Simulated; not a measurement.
## Run report: CaO, band-structure calculation

CaO (2 atoms in the cell), computed with DFT, PBE, plane waves, PAW, no spin polarisation.

The structure was built on a prototype by a generator. The geometry comes from this level: r2SCAN (a point of a series of strains). It belongs to a series of runs on one base structure; here: epitaxial_111 strain +1.0%. Figures and captions count atoms from 1; the log counts them from 0 in places.

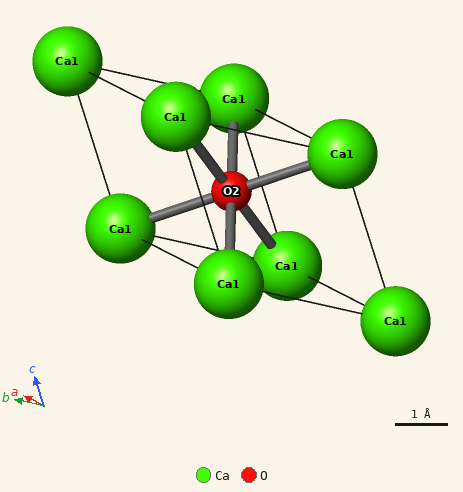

**Figure 1.** The structure as given in the input (ball-and-stick view of the cell of the calculation, seen at an oblique angle; atoms are numbered from 1 in the order of the input). An atom can appear more than once, as a periodic image.

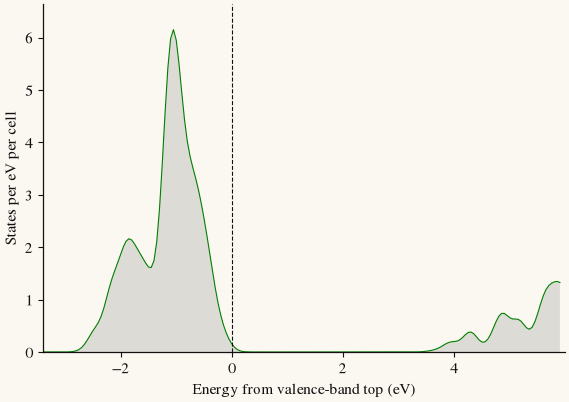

**Figure 2.** Density of states (the curve is built from the levels of the k mesh with Gaussians 0.3 eV wide, which also blur the band edges), with energies from the valence-band top. There is a gap of 3.62 eV on the k-point mesh. Small ripples come from the finite k-point mesh.

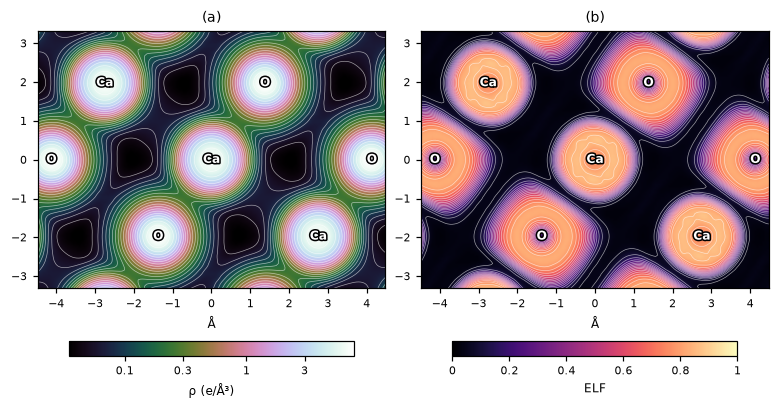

**Figure 3.** (a) valence electron density; (b) electron localisation function on the (110) plane of the conventional cell. Away from the nuclei the density in this plane falls to 0.03 e/Å³ at its lowest. The strong features right at Ca lie inside the PAW spheres (semicore, d or f shells) and say nothing about bonding. The plotted fields are those of the smooth pseudo-waves, so they aren't physical inside the PAW spheres.

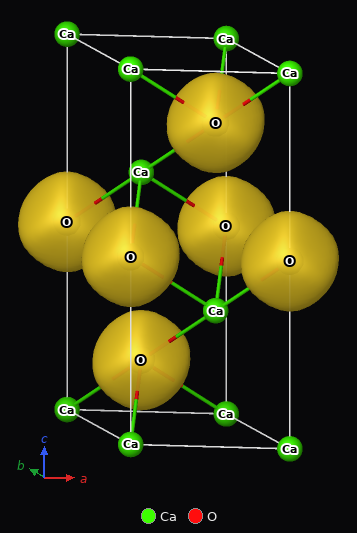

**Figure 4.** Isosurface of the electron localisation function at 0.6 (yellow), seen slightly off an axis. Only the valence region is drawn (cores and ρ < 0.01 e/Å³ removed). Sticks mark near contacts. The outline is the cell set on symmetry axes.

The input and output of the run follow.

**Input**
```yaml
crystal:
  lattice:
    - [-0.0253796738, 2.3961459408, 2.3961459408]
    - [2.3961459408, -0.0253796738, 2.3961459408]
    - [2.3961459408, 2.3961459408, -0.0253796738]
  atoms:
    - { symbol: Ca, position: [0.0, 0.0, 0.0] }
    - { symbol: O, position: [0.5, 0.5, 0.5] }
kpoints:
  mp_grid: { grid: [10, 10, 10] }
  band_path:
    path:
      - [0.0, 0.0, 0.0]
      - [0.5, 0.0, 0.5]
      - [0.625, 0.25, 0.625]
      - [0.375, 0.375, 0.75]
      - [0.5, 0.5, 0.5]
      - [0.5, 0.25, 0.75]
      - [0.0, 0.5, 0.5]
    npoints: 1
hamiltonian:
  xc: pbe
scf:
  occupations: { method: fermi_dirac, width: 0.02 }
  n_extra_bands: 4
output:
  forces: true
  stress: true
  eigenvalues: true
  write_density: true
  write_potential: true
  elf: true
  volumetric_format: npy
```

Launched with:
```bash
dft run input.yaml --threads 2 --pin off --max-ram 18432MiB --backend cpu --events-out ev --progress --plain --runs-dir out
```

**What the program printed**
```
scf.n_extra_bands = 4 over 8 filled bands (N_el = 16.0): the run solves 12 bands
Engine: dft, x86_64-unknown-linux-gnu
Pseudopotentials: kind: paw
Pseudopotential: Ca, paw, valence charge 10, recommended cutoff 420 eV (normal), Ca.paw
Pseudopotential: O, paw, valence charge 6, recommended cutoff 420 eV (normal), O.paw
Functional definition: PBE
  parameter kappa = 0.804
  parameter beta = 0.06672455060314922
  exchange = pbe_x(kappa = kappa, mu = beta*pi^2/3)
  correlation = pbe_c(beta = beta)
Crystal: 2 atoms, lattice volume = 27.952 Å³
Basis set: ecut = 420 eV, 537 PW (Γ), exchange–correlation on 48×48×48 points (8 copies of the dense FFT grid, shifted against one another)
Bands: 12, of which v1, the nominal top of the filled ones, is band 8 counted from 1 (7 counted from 0)
Symmetry: 12 space group operations
Space group: R-3m (ITA 166), of the structure as read, at distance tolerance 3.0e-5 Å
k-points: 116 of 1000
Non-local potential: Ca, projectors of the file, l = 0: 3, l = 1: 2, l = 2: 2
Non-local potential: O, projectors of the file, l = 0: 2, l = 1: 2, l = 2: 1
PAW form: soft (Blöchl's): semilocal exchange-correlation on the pseudo side does not see the compensation charge
PAW one-centre angular grid: Ca, 110 points (default); XC on 64 Gauss nodes
PAW one-centre angular grid: O, 110 points (default); XC on 64 Gauss nodes
Initial density: superposition of atomic densities (neutral atoms: chi_scale 0, normalization atom), corrected by the library's trained network
Initial wavefunctions: pseudopotential atomic-orbital guess
Functional: x = pbe(κ = 0.804, μ = 0.2195149727645171), c = pbe(β = 0.06672455060314922)
SCF iter   1: F=—  HF=-2387.720072 eV  |F-HF|=—  |Δ(HF+E_count)|=         —  Δρ=1.27e-3  dr2=3.73e-4  ethr=1.77e-3  ⟨swp⟩=7.2  Hψ=9915  notcnv=0
preconditioner: auto → none  [insulator: Δε(μ)=3.619 eV  Ē_g=18.084 eV  σ=0.020 eV  W_gap=1.00  n_scr=8 (ndim 8)  ℏωp=26.3 eV  f_vac=0.000  D(μ)=0.00/eV (n_scr^D=0)  ε∞_Penn≈3.1]
SCF iter   2: F=—  HF=-2387.720251 eV  |F-HF|=—  |Δ(HF+E_count)|=   1.79e-4  Δρ=2.32e-3  dr2=1.44e-3  ethr=2.33e-6  ⟨swp⟩=2.0  Hψ=3579  notcnv=0
SCF iter   3: F=—  HF=-2387.719980 eV  |F-HF|=—  |Δ(HF+E_count)|=   2.71e-4  Δρ=8.01e-4  dr2=1.83e-4  ethr=2.33e-6  ⟨swp⟩=2.0  Hψ=1946  notcnv=0
SCF iter   4: F=—  HF=-2387.719980 eV  |F-HF|=—  |Δ(HF+E_count)|=   1.29e-7  Δρ=8.41e-5  dr2=9.67e-7  ethr=1.14e-6  ⟨swp⟩=2.0  Hψ=1740  notcnv=0
SCF iter   5: F=—  HF=-2387.720005 eV  |F-HF|=—  |Δ(HF+E_count)|=   2.49e-5  Δρ=1.08e-4  dr2=3.41e-6  ethr=6.05e-9  ⟨swp⟩=3.0  Hψ=2250  notcnv=0
SCF iter   6: F=—  HF=-2387.720004 eV  |F-HF|=—  |Δ(HF+E_count)|=   6.58e-7  Δρ=4.45e-5  dr2=5.71e-7  ethr=6.05e-9  ⟨swp⟩=2.0  Hψ=1740  notcnv=0
SCF iter   7: F=-2387.720004 eV  HF=-2387.720004 eV  |F-HF|=5.47e-8  |Δ(HF+E_count)|=   1.16e-7  Δρ=1.50e-5  dr2=6.39e-8  ethr=6.25e-10  ⟨swp⟩=5.9  Hψ=7244  notcnv=0
SCF 1 converged in 7 iterations: F = -2387.720004 eV  dr2 = 6.39e-8
  greatest PAW one-centre occupation: 0.995 electrons in one spin orbital (limit 2), on the Ca atom at site 0 (counted from 0), in its partial waves of l = 0
NSCF: frozen V_eff on 7 k-points
SCF converged after 7 iterations
Free energy (F): -2387.720004 eV
Harris-Foulkes:  -2387.720004 eV  (|F-HF|=5.47e-8)
Internal energy: -2387.720004 eV  (E = F + TS)
E sigma→0 (E₀):  -2387.720004 eV
Fermi energy:    9.454547 eV
--- Per-component energies (eV) ---
  E_band       = -102.313628
  E_kinetic    = 455.974913
  E_local      = -895.176213  (includes V_loc(G=0)·N_el)
  E_nonlocal   = 111.472865
  E_hartree    = 296.870934
  E_xc         = -213.249876
  E_vxc        = -268.294164  (∫ρ·V_xc dr)
  E_paw        = -1016.281828  (= ΣΔE_a)
  E_vpaw       = -100.031021  (= ΣTr[D̂ρ^β])
  E_aug_tail   = 0.002412  (compensation charges beyond the density's cutoff)
  E_ewald      = -1127.333211
  E_smearing   = -0.000000  (= −TS)
  E_closure    = 0.000000  (closes the sum)
  Σ components = -2387.720004   (vs F -2387.720004, Δ=0.00e0)
--- Forces (eV/Å), atoms counted from 1 ---
  atom   1  Ca     0.00000000     0.00000000    -0.00000000
  atom   2  O     -0.00000000     0.00000000    -0.00000000
  max |Σ_I F_I| component: 1.51e-29 eV/Å
--- Stress (GPa, compression-positive) ---
        0.877385       0.779712       0.779712
        0.779712       0.877385       0.779712
        0.779712       0.779712       0.877385
  P = ⅓ Tr σ = 0.8774 GPa (8.774 kbar)
--- Band table (eV; the first three rows and the last of 116) ---
  k-point 0: bands = ["-30.0513", "-10.8215", "-10.8215", "-10.8204", "-7.8847", "7.6017", "7.6017", "7.6535", "12.2886", "13.7834", "13.7834", "13.9473"]
  k-point 1: bands = ["-30.0421", "-10.9557", "-10.8259", "-10.8259", "-7.7435", "7.2506", "7.4655", "7.5157", "12.7430", "13.7691", "13.9501", "14.0998"]
  k-point 2: bands = ["-30.0178", "-11.2630", "-10.8398", "-10.8373", "-7.4176", "6.4905", "7.1378", "7.1962", "13.6992", "13.8844", "14.4087", "14.5577"]
  k-point 115: bands = ["-29.9467", "-11.9044", "-10.8792", "-10.8792", "-6.7340", "5.0153", "6.3880", "6.3880", "14.6743", "15.9955", "15.9955", "16.0665"]
```

**File bands.tsv**
```
# k_distance	band_0	band_1	band_2	band_3	band_4	band_5	band_6	band_7	band_8	band_9	band_10	band_11
# fermi_ev = 9.454547
# lock_threshold_ev = 1e-6
# [0, 0, 0] at k_distance = 0.000000
# [0.5, 0, 0.5] at k_distance = 1.304305
# [0.625, 0.25, 0.625] at k_distance = 1.767888
# [0.375, 0.375, 0.75] at k_distance = 2.562356
# [0.5, 0.5, 0.5] at k_distance = 3.356824
# [0.5, 0.25, 0.75] at k_distance = 4.274197
# [0, 0.5, 0.5] at k_distance = 5.726247
# levels_relative_to = fermi_ev
# free_energy_ev = -2387.720004
# largest_residual_norms_ev = 8.728e-4 7.614e-4 6.014e-4 1.059e-3 1.103e-3 6.987e-4 1.280e-3 1.317e-3 1.035e-3 6.489e-4 5.484e-4 7.145e-4
0.000000	-39.505805	-20.276003	-20.276003	-20.274985	-17.339249	-1.852832	-1.852832	-1.801074	2.834056	4.328857	4.328857	4.492760
1.304305	-39.376951	-20.861589	-20.501487	-20.491658	-17.104000	-3.139221	-2.235261	-2.185789	1.819139	6.158968	7.018634	7.643247
1.767888	-39.377907	-20.821515	-20.755156	-20.439360	-16.751681	-3.152984	-3.040698	-2.640582	3.324543	6.096242	6.688525	7.169371
2.562356	-39.377907	-20.821515	-20.755156	-20.439360	-16.751681	-3.152984	-3.040698	-2.640582	3.324543	6.096242	6.688525	7.169371
3.356824	-39.401208	-21.358930	-20.333713	-20.333713	-16.188524	-4.439201	-3.066502	-3.066502	5.219799	6.540978	6.540978	6.611922
4.274197	-39.376007	-20.697526	-20.684251	-20.666841	-16.731991	-3.103133	-2.902379	-2.878470	4.446768	4.479273	6.503217	7.653441
5.726247	-39.376951	-20.861589	-20.501487	-20.491658	-17.104000	-3.139221	-2.235261	-2.185789	1.819139	6.158968	7.018634	7.643247
```

**File rho_z.tsv**
```
# z_ang	rho[e/angstrom^3]
# format = dft-planar-average/11
# lattice	-0.025379674	2.396145941	2.396145941
# lattice	2.396145941	-0.025379674	2.396145941
# lattice	2.396145941	2.396145941	-0.025379674
# sites	2
# site	20	0.000000000	0.000000000	0.000000000
# site	8	2.383456104	2.383456104	2.383456104
0.000000	8.428785e-1
0.141198	8.167261e-1
0.282396	7.423031e-1
0.423595	6.329994e-1
0.564793	5.130615e-1
0.705991	4.121461e-1
0.847189	3.543697e-1
0.988387	3.536709e-1
1.129586	4.122027e-1
1.270784	5.135812e-1
1.411982	6.234843e-1
1.553180	7.053165e-1
1.694379	7.351590e-1
1.835577	7.053165e-1
1.976775	6.234843e-1
2.117973	5.135812e-1
2.259171	4.122027e-1
2.400370	3.536709e-1
2.541568	3.543697e-1
2.682766	4.121461e-1
2.823964	5.130615e-1
2.965162	6.329994e-1
3.106361	7.423031e-1
3.247559	8.167261e-1
```

**File v_z.tsv**
```
# z_ang	v_es[eV]	v_tot[eV]
# format = dft-planar-average/11
# xc	pbe
# density_cutoff_ev	1680
# datasets	Ca=:simpson_from_first_knot:soft	O=:simpson_from_first_knot:soft
# lattice	-0.025379674	2.396145941	2.396145941
# lattice	2.396145941	-0.025379674	2.396145941
# lattice	2.396145941	2.396145941	-0.025379674
# sites	2
# site	20	0.000000000	0.000000000	0.000000000
# site	8	2.383456104	2.383456104	2.383456104
0.000000	-1.981547e0	-1.295567e1
0.141198	-1.624339e0	-1.255280e1
0.282396	-6.077200e-1	-1.139893e1
0.423595	9.431971e-1	-9.629888e0
0.564793	2.794136e0	-7.518576e0
0.705991	4.712718e0	-5.358197e0
0.847189	6.260465e0	-3.654106e0
0.988387	6.870837e0	-3.022027e0
1.129586	6.776851e0	-3.223165e0
1.270784	6.376133e0	-3.804316e0
1.411982	5.854453e0	-4.510769e0
1.553180	5.429098e0	-5.064433e0
1.694379	5.268520e0	-5.268487e0
1.835577	5.429098e0	-5.064433e0
1.976775	5.854453e0	-4.510769e0
2.117973	6.376133e0	-3.804316e0
2.259171	6.776851e0	-3.223165e0
2.400370	6.870837e0	-3.022027e0
2.541568	6.260465e0	-3.654106e0
2.682766	4.712718e0	-5.358197e0
2.823964	2.794136e0	-7.518576e0
2.965162	9.431971e-1	-9.629888e0
3.106361	-6.077200e-1	-1.139893e1
3.247559	-1.624339e0	-1.255280e1
```

**Results in brief**

```json
{"quantity": "outcome", "value": "converged"}
{"quantity": "space group (tolerance 0.01 Å)", "value": "R-3m (166)"}
{"quantity": "electrons treated", "value": "16"}
{"quantity": "free energy", "value": "−2387.7200 eV"}
{"quantity": "Fermi energy", "value": "9.455 eV"}
{"quantity": "gap on the k-point mesh", "value": "3.62 eV"}
{"quantity": "pressure", "value": "0.88 GPa"}
{"quantity": "largest force (length of the vector)", "value": "under 0.001 eV/Å"}
{"quantity": "hardware", "value": "2 threads of AMD EPYC (Zen 3), 264 GiB of memory available, shared host"}
{"quantity": "wall time", "value": "1 s (CPU time 1.9 s)"}
{"quantity": "peak memory", "value": "0.45 GiB"}
```
